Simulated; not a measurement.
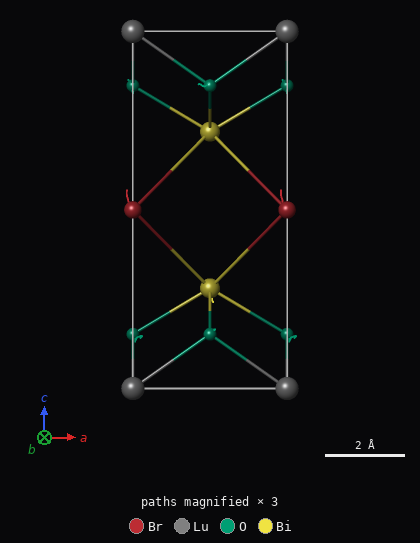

First-principles dynamics of an 8-atom cell of LuBi$_{2}$BrO$_{4}$, 60 fs long. Lines trace each atom's path, in the colour of its element; spheres stand at the starting positions. The excursions are magnified 3 times. Seen along the b axis in the simulation cell.

These are results of DFT, PAW plane waves, PBE, not measurements. Run with plane-wave cutoff 420 eV; k-point mesh 4 × 4 × 2; Fermi-Dirac smearing 0.15 eV; Langevin thermostat (NVT); set temperature 300 K; time step 1 fs.

Question: How do the atoms move?

Answer: Root-mean-square distances from the starting positions over the second half, with the common drift of all atoms taken out: Br 0.16 Å, O 0.08 Å, Bi 0.08 Å, Lu 0.04 Å. The run lasts only 60 fs, too short to tell vibration from diffusion. The mean temperature in the second half is 246 K (standard deviation 12 K). The potential energy still changes at the end, so equilibrium isn't shown. The potential energy in the second half lies on average 9.0 meV per atom above the first frame.

The run took roughly 10 core-minutes on a shared host.
